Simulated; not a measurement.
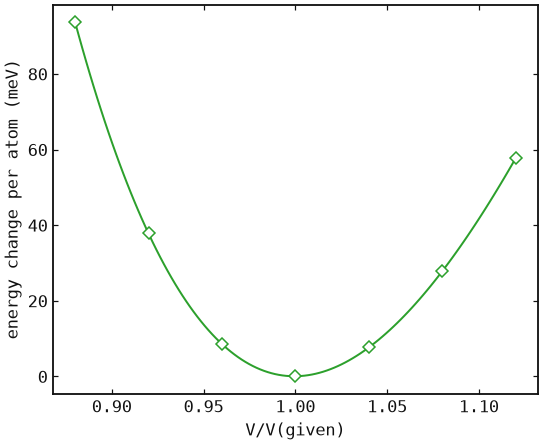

The picture above shows the energy change per atom against V/V(given).

Computed with an electronic-structure code: plane-wave DFT, scalar-relativistic PAW made under PBE with cores redone for the functional, no dispersion; the given relaxed cell is scaled uniformly, energy at zero smearing counts from the unscaled cell, pressure at the given Fermi-Dirac smearing is positive in compression. Level: PBE, no spin polarisation.

### For which of these solids was it computed?
A. Pd, Fd-3m (No. 227), 24.5 Å³/atom
B. Mg, Fd-3m (No. 227), 40.4 Å³/atom
C. Co, P6/mmm (No. 191), 10.6 Å³/atom

A, Pd: energy change per atom from 0.00 meV to 93.66 meV, V0 24.51 Å³/atom, B0 65.7 GPa. The others give: Co, energy change per atom from 0 meV to 137 meV, V0 10.53 Å³/atom, B0 242 GPa; Mg, energy change per atom from 0.00 meV to 23.86 meV, V0 40.33 Å³/atom, B0 11.1 GPa.

For Co, limits of the calculation: held non-magnetic: a magnetic state may lie lower.

Time and hardware: 21 timed runs behind this (PBE equation of state; inputs of 2 to 3 atoms) needed 1.8 to 13 s of wall time each (median 4.3 s), on one thread of Intel Xeon Platinum 8259CL (Skylake/Cascade Lake). The hosts were shared, and the program was a development build.
